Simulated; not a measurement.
# Run report: In3Ga5N8, geometry relaxation (part 1 of 2)

In3Ga5N8 (Cm, 16 atoms in the cell), computed with DFT PBEsol, scalar-relativistic, plane waves, PAW, no spin polarisation.

The structure was built on a prototype by a generator; it need not be a known phase. Figures and captions count atoms from 1; the log counts them from 0 in places.

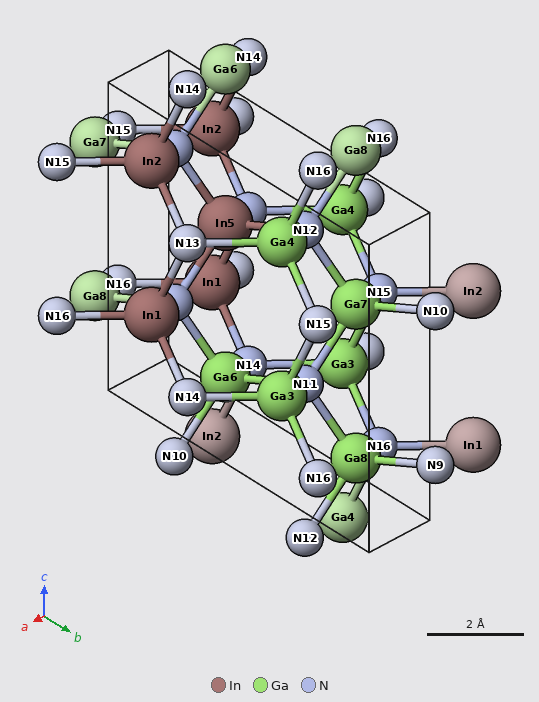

*The structure as given in the input (ball-and-stick view of the cell of the calculation, seen slightly off an axis; neighbours outside the cell are drawn fainter; atoms are numbered from 1 in the order of the input).*

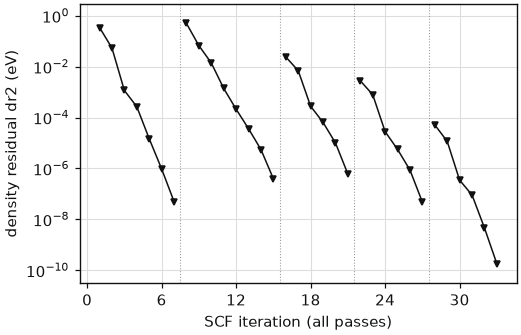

*Convergence of the self-consistent field: density residual dr2 against the SCF iteration. The dotted lines part the SCF passes of the relaxation: geometry steps, rejected trials and re-solves on a re-selected basis.*

The 5 passes take 6 to 8 iterations each, 33 in all.

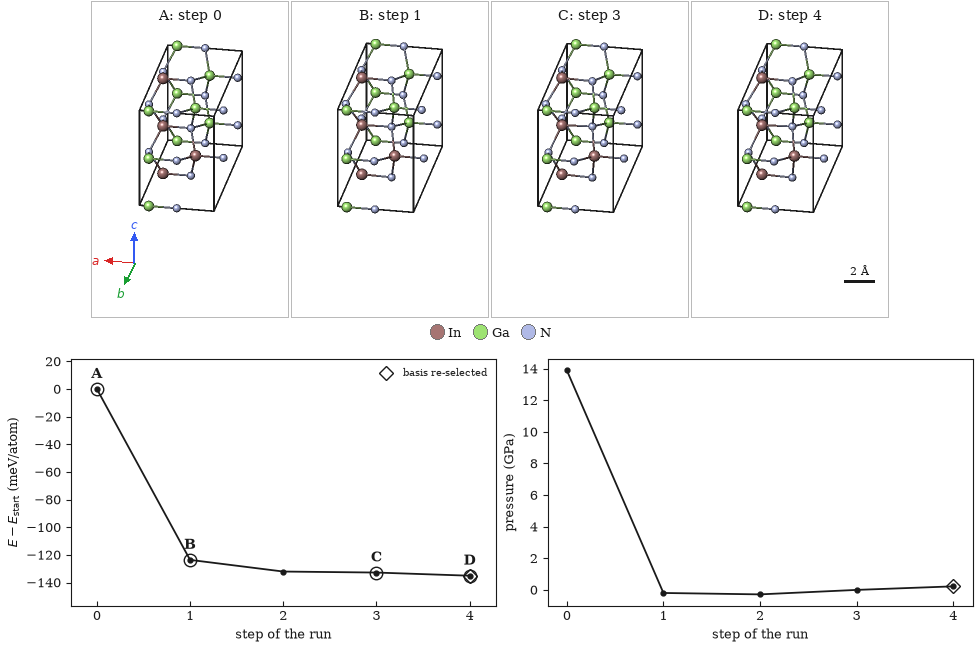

*Frames of the relaxation (ball-and-stick view of the cell of the calculation (origin shifted), seen at an oblique angle) above the curves, on which the letters mark them (the first geometry is step 0 here and step 1 in the log).*

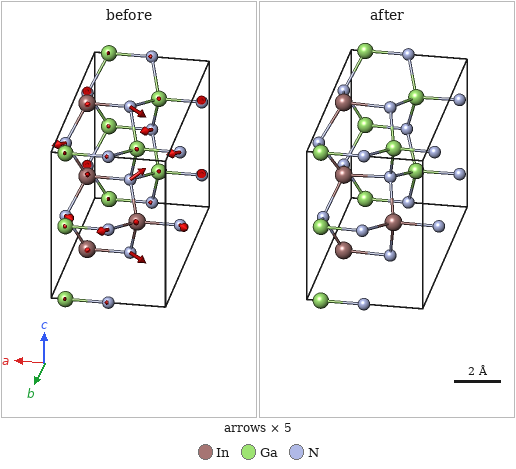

*Before (left) and after (right) the relaxation, at one scale (ball-and-stick view of the cell of the calculation (origin shifted), seen at an oblique angle). The red arrows give the displacements (without the part carried along by the change of the cell), magnified 5 times.*

Over 3 geometry steps the energy falls by 133 meV per atom. Largest force component: 3 eV/Å at the start, 0.018 eV/Å at the end. Pressure: 13.89 GPa at the start and 0.22 GPa at the end. The largest moves relative to the cell, 0.18 Å, are those of N9 and N10. Largest moves by element: N 0.18 Å, In 0.05 Å, Ga 0.03 Å. The volume changes by +5.1 %, with a 5.293 → 5.361 Å (+1.3 %), b 6.516 → 6.651 Å (+2.1 %), c 6.516 → 6.612 Å (+1.5 %), α 120.0° → 119.8°, γ 90.0° → 90.1°. Distances before and after: In1–N9 1.985 → 2.145 Å, In1–N16 1.994 → 2.142 Å, In5–N13 1.985 → 2.130 Å, In5–N10 1.994 → 2.130 Å. Among the angles that change: In1–N14–In2 109.6° → 100.0°, Ga6–N10–Ga7 109.6° → 119.0°, In2–N10–In5 109.4° → 102.7°. The space group stays Cm (No. 8). A last SCF at the same geometry on a re-selected plane-wave basis shifts the energy by −2.3 meV per atom. (Atoms are counted from 1 in the order of the input.)

These pictures come from the run below.

**The input**
```yaml
crystal:
  lattice:
    - [0.0, 0.0, -5.29253879]
    - [3.25789264, 5.64283557, 0.0]
    - [3.25789264, -5.64283557, 0.0]
  atoms:
    - { symbol: In, position: [0.0, 0.16666667, 0.33333333] }
    - { symbol: In, position: [0.0, 0.16666667, 0.83333333] }
    - { symbol: Ga, position: [0.0, 0.66666667, 0.33333333] }
    - { symbol: Ga, position: [0.0, 0.66666667, 0.83333333] }
    - { symbol: In, position: [0.5, 0.33333333, 0.66666667] }
    - { symbol: Ga, position: [0.5, 0.33333333, 0.16666667] }
    - { symbol: Ga, position: [0.5, 0.83333333, 0.66666667] }
    - { symbol: Ga, position: [0.5, 0.83333333, 0.16666667] }
    - { symbol: "N", position: [0.625, 0.16666667, 0.33333333] }
    - { symbol: "N", position: [0.625, 0.16666667, 0.83333333] }
    - { symbol: "N", position: [0.625, 0.66666667, 0.33333333] }
    - { symbol: "N", position: [0.625, 0.66666667, 0.83333333] }
    - { symbol: "N", position: [0.125, 0.33333333, 0.66666667] }
    - { symbol: "N", position: [0.125, 0.33333333, 0.16666667] }
    - { symbol: "N", position: [0.125, 0.83333333, 0.66666667] }
    - { symbol: "N", position: [0.125, 0.83333333, 0.16666667] }
basis:
  ecutwfc: 420
kpoints:
  mp_grid: { grid: [4, 6, 6] }
hamiltonian:
  xc: pbesol
scf:
  occupations: { method: gaussian, width: 0.1 }
output:
  forces: true
  stress: true
  eigenvalues: true
relax:
  adjacent_minimum: "off"
  f_tol: 0.05
  max_steps: 80
  cell: { stress_tol: 0.5 }
```

Launch command:
```bash
dft run input.yaml --threads 4 --pin off --max-ram 10240MiB --backend cpu --events-out ev --progress --plain --runs-dir out
```

**What the program printed**
```
Engine: dft, aarch64-unknown-linux-gnu
Pseudopotentials: kind: paw
Pseudopotential: In, paw, valence charge 13, recommended cutoff 420 eV (normal), In.paw
Pseudopotential: Ga, paw, valence charge 13, recommended cutoff 420 eV (normal), Ga.paw
Pseudopotential: N, paw, valence charge 5, recommended cutoff 420 eV (normal), N.paw
Functional definition: PBEsol
  exchange = pbesol_x
  correlation = pbesol_c
Crystal: 16 atoms, lattice volume = 194.593 Å³
Basis set: ecut = 420 eV, 3749 PW (Γ), exchange–correlation on 72×90×90 points (8 copies of the dense FFT grid, shifted against one another)
Bands: 88, of which v1, the nominal top of the filled ones, is band 72 counted from 1 (71 counted from 0)
Symmetry: 2 space group operations
Space group: Cm (ITA 8), of the structure as read, at distance tolerance 5.8e-5 Å
k-points: 47 of 144 (time reversal used)
Non-local potential: In, projectors of the file, l = 0: 2, l = 1: 2, l = 2: 2, l = 3: 2
Non-local potential: Ga, projectors of the file, l = 0: 2, l = 1: 2, l = 2: 3, l = 3: 1
Non-local potential: N, projectors of the file, l = 0: 2, l = 1: 2, l = 2: 1
PAW form: soft (Blöchl's): semilocal exchange-correlation on the pseudo side does not see the compensation charge
PAW frozen core: In, regenerated for the run's functional, and the local potential with it (the file was generated under x = pbe(κ = 0.804, μ = 0.2195149727645171), c = pbe(β = 0.06672455060314922))
PAW frozen core: Ga, regenerated for the run's functional, and the local potential with it (the file was generated under x = pbe(κ = 0.804, μ = 0.2195149727645171), c = pbe(β = 0.06672455060314922))
PAW frozen core: N, regenerated for the run's functional, and the local potential with it (the file was generated under x = pbe(κ = 0.804, μ = 0.2195149727645171), c = pbe(β = 0.06672455060314922))
PAW one-centre angular grid: In, 590 points (default); XC on 64 Gauss nodes
PAW one-centre angular grid: Ga, 590 points (default); XC on 64 Gauss nodes
PAW one-centre angular grid: N, 110 points (default); XC on 64 Gauss nodes
Initial density: superposition of atomic densities (neutral atoms: chi_scale 0, normalization atom), corrected by the library's trained network
Initial wavefunctions: pseudopotential atomic-orbital guess
Functional: x = pbesol(κ = 0.804, μ = 0.12345679012345678), c = pbesol(β = 0.046)
SCF iter   1: F=—  HF=-38323.077853 eV  |F-HF|=—  |Δ(HF+E_count)|=         —  Δρ=1.33e-2  dr2=3.45e-1  ethr=1.77e-3  ⟨swp⟩=6.0  Hψ=15308  notcnv=0  defer=41
preconditioner: auto → Resta (q_TF=auto, 2.595 Å⁻¹)  ε∞=4.9  [insulator: Δε(μ)=0.837 eV  Ē_g=16.080 eV  σ=0.100 eV  W_gap=1.00  n_scr=58 (ndim 8)  ℏωp=31.9 eV  f_vac=0.006  D(μ)=0.00/eV (n_scr^D=0)  ε∞_Penn≈4.9]
SCF iter   2: F=—  HF=-38322.994473 eV  |F-HF|=—  |Δ(HF+E_count)|=   8.34e-2  Δρ=4.91e-3  dr2=5.41e-2  ethr=2.39e-4  ⟨swp⟩=2.3  Hψ=5684  notcnv=0  defer=282
SCF iter   3: F=—  HF=-38322.980647 eV  |F-HF|=—  |Δ(HF+E_count)|=   1.38e-2  Δρ=9.75e-4  dr2=1.16e-3  ethr=3.76e-5  ⟨swp⟩=2.0  Hψ=4911  notcnv=0  defer=282
SCF iter   4: F=—  HF=-38322.980430 eV  |F-HF|=—  |Δ(HF+E_count)|=   2.17e-4  Δρ=4.19e-4  dr2=2.68e-4  ethr=8.07e-7  ⟨swp⟩=2.0  Hψ=5847  notcnv=0  defer=282
SCF iter   5: F=—  HF=-38322.980375 eV  |F-HF|=—  |Δ(HF+E_count)|=   5.46e-5  Δρ=8.75e-5  dr2=1.48e-5  ethr=1.86e-7  ⟨swp⟩=2.0  Hψ=6351  notcnv=0  defer=282
SCF iter   6: F=—  HF=-38322.980368 eV  |F-HF|=—  |Δ(HF+E_count)|=   7.81e-6  Δρ=2.57e-5  dr2=9.64e-7  ethr=1.03e-8  ⟨swp⟩=2.1  Hψ=7109  notcnv=0  defer=292
SCF iter   7: F=-38322.980368 eV  HF=-38322.980368 eV  |F-HF|=5.17e-9  |Δ(HF+E_count)|=   3.46e-7  Δρ=5.70e-6  dr2=5.01e-8  ethr=6.94e-11  ⟨swp⟩=10.5  Hψ=20266  notcnv=0
SCF 1 converged in 7 iterations: F = -38322.980368 eV  dr2 = 5.01e-8
  greatest PAW one-centre occupation: 0.995 electrons in one spin orbital (limit 2), on the Ga atom at site 2 (counted from 0), in its partial waves of l = 2
relax step   1: F+E_penalty+E_count = -38322.98036802 eV  Δ(F+E_penalty+E_count) = +0.000e0 eV  max|allowed force component| = 2.953e0 eV/Å  Δτ_max = 0.0000 Å  P = +13.891 GPa  Ω = 194.593 Å³  (7 SCF iters, dr2 threshold 1.00e-7 eV, accepted)
Crystal: 16 atoms, lattice volume = 205.295 Å³
Basis set: ecut = 420 eV, 3975 PW (Γ), exchange–correlation on 72×90×90 points (8 copies of the dense FFT grid, shifted against one another)
Initial density: handed on by an earlier stage of this run
Initial wavefunctions: those handed on with the density
iter 1 solved again at ethr=3.48e-4 eV; its pass at ethr=3.10e-3 eV (dr2=5.01e-1 eV) is discarded
SCF iter   1: F=—  HF=-38325.092928 eV  |F-HF|=—  |Δ(HF+E_count)|=         —  Δρ=1.55e-2  dr2=4.99e-1  ethr=3.48e-4  ⟨swp⟩=2.2  Hψ=19905  notcnv=0
preconditioner: auto → Resta (q_TF=auto, 2.572 Å⁻¹)  ε∞=4.9  [insulator: Δε(μ)=0.579 eV  Ē_g=15.765 eV  σ=0.100 eV  W_gap=1.00  n_scr=58 (ndim 8)  ℏωp=31.1 eV  f_vac=0.014  D(μ)=0.00/eV (n_scr^D=0)  ε∞_Penn≈4.9]
SCF iter   2: F=—  HF=-38324.975039 eV  |F-HF|=—  |Δ(HF+E_count)|=   1.18e-1  Δρ=5.99e-3  dr2=6.74e-2  ethr=3.47e-4  ⟨swp⟩=2.1  Hψ=5971  notcnv=0
SCF iter   3: F=—  HF=-38324.961050 eV  |F-HF|=—  |Δ(HF+E_count)|=   1.40e-2  Δρ=2.61e-3  dr2=1.40e-2  ethr=4.68e-5  ⟨swp⟩=2.5  Hψ=6119  notcnv=0
SCF iter   4: F=—  HF=-38324.958820 eV  |F-HF|=—  |Δ(HF+E_count)|=   2.23e-3  Δρ=7.50e-4  dr2=1.40e-3  ethr=9.73e-6  ⟨swp⟩=2.0  Hψ=6831  notcnv=0
SCF iter   5: F=—  HF=-38324.958423 eV  |F-HF|=—  |Δ(HF+E_count)|=   3.97e-4  Δρ=3.30e-4  dr2=2.13e-4  ethr=9.72e-7  ⟨swp⟩=2.0  Hψ=7427  notcnv=0
SCF iter   6: F=—  HF=-38324.958465 eV  |F-HF|=—  |Δ(HF+E_count)|=   4.17e-5  Δρ=1.30e-4  dr2=3.65e-5  ethr=1.48e-7  ⟨swp⟩=2.0  Hψ=7056  notcnv=0
SCF iter   7: F=—  HF=-38324.958466 eV  |F-HF|=—  |Δ(HF+E_count)|=   1.97e-6  Δρ=4.95e-5  dr2=5.53e-6  ethr=2.53e-8  ⟨swp⟩=2.0  Hψ=7451  notcnv=0
SCF iter   8: F=-38324.958468 eV  HF=-38324.958468 eV  |F-HF|=1.23e-7  |Δ(HF+E_count)|=   1.06e-6  Δρ=1.33e-5  dr2=3.94e-7  ethr=1.11e-9  ⟨swp⟩=7.5  Hψ=19508  notcnv=0
SCF 2 converged in 8 iterations: F = -38324.958468 eV  dr2 = 3.94e-7
relax step   2: F+E_penalty+E_count = -38324.95846766 eV  Δ(F+E_penalty+E_count) = -1.978e0 eV  max|allowed force component| = 7.501e-1 eV/Å  Δτ_max = 0.1295 Å  P = -0.196 GPa  Ω = 205.295 Å³  energy of the carried Pulay correction = -3.205e-2 eV  (8 SCF iters, dr2 threshold 1.60e-6 eV, accepted)
Crystal: 16 atoms, lattice volume = 204.965 Å³
Basis set: ecut = 420 eV, 3965 PW (Γ), exchange–correlation on 72×90×90 points (8 copies of the dense FFT grid, shifted against one another)
iter 1 solved again at ethr=1.65e-5 eV; its pass at ethr=3.10e-3 eV (dr2=2.38e-2 eV) is discarded
SCF iter   1: F=—  HF=-38325.100418 eV  |F-HF|=—  |Δ(HF+E_count)|=         —  Δρ=3.69e-3  dr2=2.41e-2  ethr=1.65e-5  ⟨swp⟩=2.5  Hψ=20065  notcnv=0
preconditioner: auto → Resta (q_TF=auto, 2.572 Å⁻¹)  ε∞=4.9  [insulator: Δε(μ)=0.699 eV  Ē_g=15.757 eV  σ=0.100 eV  W_gap=1.00  n_scr=58 (ndim 8)  ℏωp=31.1 eV  f_vac=0.008  D(μ)=0.00/eV (n_scr^D=0)  ε∞_Penn≈4.9]
SCF iter   2: F=—  HF=-38325.095321 eV  |F-HF|=—  |Δ(HF+E_count)|=   5.10e-3  Δρ=1.86e-3  dr2=6.97e-3  ethr=1.65e-5  ⟨swp⟩=2.0  Hψ=6019  notcnv=0
SCF iter   3: F=—  HF=-38325.093642 eV  |F-HF|=—  |Δ(HF+E_count)|=   1.68e-3  Δρ=3.38e-4  dr2=2.78e-4  ethr=4.84e-6  ⟨swp⟩=2.0  Hψ=6668  notcnv=0
SCF iter   4: F=—  HF=-38325.093478 eV  |F-HF|=—  |Δ(HF+E_count)|=   1.64e-4  Δρ=1.55e-4  dr2=6.47e-5  ethr=1.93e-7  ⟨swp⟩=2.0  Hψ=7506  notcnv=0
SCF iter   5: F=—  HF=-38325.093452 eV  |F-HF|=—  |Δ(HF+E_count)|=   2.58e-5  Δρ=5.10e-5  dr2=1.01e-5  ethr=4.50e-8  ⟨swp⟩=2.8  Hψ=8875  notcnv=0
SCF iter   6: F=-38325.093449 eV  HF=-38325.093450 eV  |F-HF|=3.53e-7  |Δ(HF+E_count)|=   2.13e-6  Δρ=1.37e-5  dr2=6.05e-7  ethr=1.11e-9  ⟨swp⟩=8.7  Hψ=20724  notcnv=0
SCF 3 converged in 6 iterations: F = -38325.093449 eV  dr2 = 6.05e-7
relax step   3: F+E_penalty+E_count = -38325.09344927 eV  Δ(F+E_penalty+E_count) = -1.350e-1 eV  max|allowed force component| = 2.755e-1 eV/Å  Δτ_max = 0.0395 Å  P = -0.285 GPa  Ω = 204.965 Å³  energy of the carried Pulay correction = -3.109e-2 eV  (6 SCF iters, dr2 threshold 1.60e-6 eV, accepted)
Crystal: 16 atoms, lattice volume = 204.577 Å³
Basis set: ecut = 420 eV, 3959 PW (Γ), exchange–correlation on 72×90×90 points (8 copies of the dense FFT grid, shifted against one another)
iter 1 solved again at ethr=1.80e-6 eV; its pass at ethr=3.10e-3 eV (dr2=2.60e-3 eV) is discarded
SCF iter   1: F=—  HF=-38325.105934 eV  |F-HF|=—  |Δ(HF+E_count)|=         —  Δρ=1.28e-3  dr2=2.79e-3  ethr=1.80e-6  ⟨swp⟩=2.1  Hψ=17050  notcnv=0
preconditioner: auto → Resta (q_TF=auto, 2.573 Å⁻¹)  ε∞=4.9  [insulator: Δε(μ)=0.724 eV  Ē_g=15.765 eV  σ=0.100 eV  W_gap=1.00  n_scr=58 (ndim 8)  ℏωp=31.2 eV  f_vac=0.007  D(μ)=0.00/eV (n_scr^D=0)  ε∞_Penn≈4.9]
SCF iter   2: F=—  HF=-38325.105339 eV  |F-HF|=—  |Δ(HF+E_count)|=   5.95e-4  Δρ=6.60e-4  dr2=7.96e-4  ethr=1.80e-6  ⟨swp⟩=2.0  Hψ=5876  notcnv=0
SCF iter   3: F=—  HF=-38325.105114 eV  |F-HF|=—  |Δ(HF+E_count)|=   2.25e-4  Δρ=1.13e-4  dr2=2.80e-5  ethr=5.53e-7  ⟨swp⟩=2.5  Hψ=6996  notcnv=0
SCF iter   4: F=—  HF=-38325.105103 eV  |F-HF|=—  |Δ(HF+E_count)|=   1.05e-5  Δρ=5.76e-5  dr2=5.63e-6  ethr=1.95e-8  ⟨swp⟩=2.0  Hψ=7512  notcnv=0
iter 5 did not close the SCF: its close was put off for the readings that it lacked (scf_convergence_deferred on its scf_iter line)
SCF iter   5: F=-38325.105099 eV  HF=-38325.105100 eV  |F-HF|=4.45e-7  |Δ(HF+E_count)|=   3.38e-6  Δρ=1.73e-5  dr2=8.67e-7  ethr=3.91e-9  ⟨swp⟩=2.0  Hψ=6374  notcnv=0
SCF iter   6: F=-38325.105100 eV  HF=-38325.105100 eV  |F-HF|=1.22e-8  |Δ(HF+E_count)|=   5.87e-8  Δρ=4.04e-6  dr2=4.78e-8  ethr=6.02e-10  ⟨swp⟩=6.4  Hψ=19012  notcnv=0
SCF 4 converged in 6 iterations: F = -38325.105100 eV  dr2 = 4.78e-8
relax step   4: F+E_penalty+E_count = -38325.10509978 eV  Δ(F+E_penalty+E_count) = -1.165e-2 eV  max|allowed force component| = 1.820e-2 eV/Å  Δτ_max = 0.0185 Å  P = -0.002 GPa  Ω = 204.577 Å³  energy of the carried Pulay correction = -2.995e-2 eV  (6 SCF iters, dr2 threshold 1.60e-6 eV, accepted)
Initial wavefunctions: pseudopotential atomic-orbital guess (no wavefunctions were taken with the density)
iter 1 solved again at ethr=8.62e-8 eV; its pass at ethr=3.10e-3 eV (dr2=1.24e-4 eV) is discarded
SCF iter   1: F=—  HF=-38325.139041 eV  |F-HF|=—  |Δ(HF+E_count)|=         —  Δρ=6.64e-4  dr2=5.16e-5  ethr=8.62e-8  ⟨swp⟩=3.1  Hψ=26985  notcnv=0
preconditioner: auto → Resta (q_TF=auto, 2.573 Å⁻¹)  ε∞=4.9  [insulator: Δε(μ)=0.722 eV  Ē_g=15.764 eV  σ=0.100 eV  W_gap=1.00  n_scr=58 (ndim 8)  ℏωp=31.2 eV  f_vac=0.008  D(μ)=0.00/eV (n_scr^D=0)  ε∞_Penn≈4.9]
SCF iter   2: F=—  HF=-38325.141049 eV  |F-HF|=—  |Δ(HF+E_count)|=   2.01e-3  Δρ=3.36e-4  dr2=1.16e-5  ethr=3.58e-8  ⟨swp⟩=3.0  Hψ=7520  notcnv=0
SCF iter   3: F=—  HF=-38325.141662 eV  |F-HF|=—  |Δ(HF+E_count)|=   6.13e-4  Δρ=4.93e-5  dr2=3.47e-7  ethr=8.04e-9  ⟨swp⟩=2.0  Hψ=7261  notcnv=0
SCF iter   4: F=—  HF=-38325.141675 eV  |F-HF|=—  |Δ(HF+E_count)|=   1.23e-5  Δρ=1.02e-5  dr2=9.08e-8  ethr=2.41e-10  ⟨swp⟩=2.0  Hψ=7519  notcnv=0
iter 5 did not close the SCF: its close was put off for the readings that it lacked (scf_convergence_deferred on its scf_iter line)
SCF iter   5: F=-38325.141675 eV  HF=-38325.141675 eV  |F-HF|=1.96e-9  |Δ(HF+E_count)|=   9.84e-8  Δρ=1.87e-6  dr2=4.61e-9  ethr=6.31e-11  ⟨swp⟩=2.0  Hψ=7248  notcnv=0
SCF iter   6: F=-38325.141675 eV  HF=-38325.141675 eV  |F-HF|=8.00e-11  |Δ(HF+E_count)|=   1.99e-9  Δρ=3.12e-7  dr2=1.79e-10  ethr=3.20e-12  ⟨swp⟩=2.7  Hψ=15019  notcnv=0
SCF 5 converged in 6 iterations: F = -38325.141675 eV  dr2 = 1.79e-10
```

A run of the PBEsol cell relaxation behind this (16 atoms in its input) took 2.8 min (wall time) on 4 threads of Arm Neoverse V1, with a peak memory of 1 GiB. The host was shared, so the time is rough. The program was a development build.
